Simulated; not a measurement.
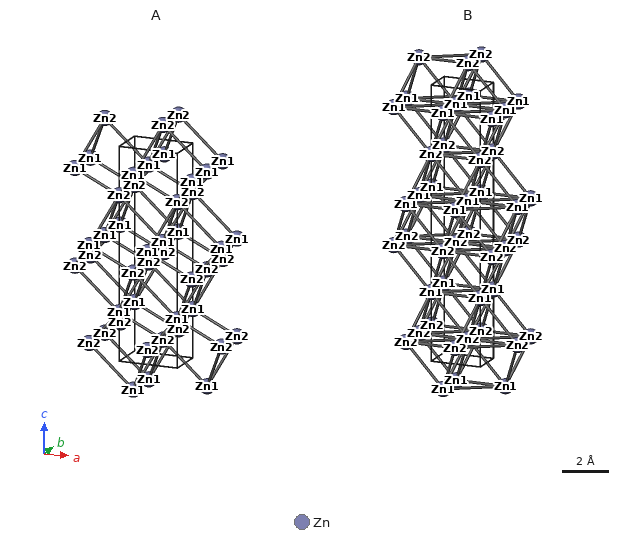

Two geometries of crystalline Zn (built on the grey arsenic (A7)_166 type) (coarse preliminary run), drawn at one scale. One is the start of a relaxation, the other its converged end. The picture is a ball-and-stick view of the conventional cell (3 times the calculation's cell), seen slightly off an axis. Lengths and directions refer to the drawn axes.

All numbers below come from DFT PBEsol, scalar-relativistic, plane waves, PAW. (plane-wave cutoff 420 eV; k-point mesh 6 × 6 × 6; occupations gaussian; smearing width 0.1 eV; no spin polarisation; cell and atoms relaxed; force threshold 0.04 eV/Å; at most 70 steps)

**Which of the two is the end point?**

Structure B is the relaxed one. Case: grey arsenic (A7) type (R-3m, No. 166). The largest moves relative to the cell, 0.27 Å, are those of Zn1 and Zn2. Zn2 goes along −c. Cell: a = b 3.405 → 2.877 Å (−15.5 %), c 9.472 → 12.175 Å (+28.5 %). Volume −8.3 %. Among the contacts that change: Zn1–Zn1 3.405 → 2.877 Å, Zn1–Zn2 2.279 → 2.622 Å, Zn1–Zn2 (another image) 2.808 → 2.622 Å. Among the angles between lasting bonds that change: Zn2–Zn1–Zn2 96.7° → 66.5°, Zn2–Zn1–Zn2 93.4° → 113.5°, Zn2–Zn1–Zn2 164.8° → 180.0°. The space group stays R-3m (No. 166). The energy falls by 477 meV per atom in 12 accepted moves (15 points after the start). The largest force component goes from 2.2 to 0.00025 eV/Å. Pressure: 11.70 GPa at the start and −0.08 GPa at the end. The line search rejected the trial step at point 8 of the run, counted from 0. The SCF was repeated twice at an unchanged geometry on a basis and grid sized afresh for the cell, which shifted the energy by 24.0 meV per atom at most.

Cost: the PBEsol cell relaxation behind this (2 atoms in its input) took 15 s (wall time) on one thread (processor not recorded). The program was a development build.
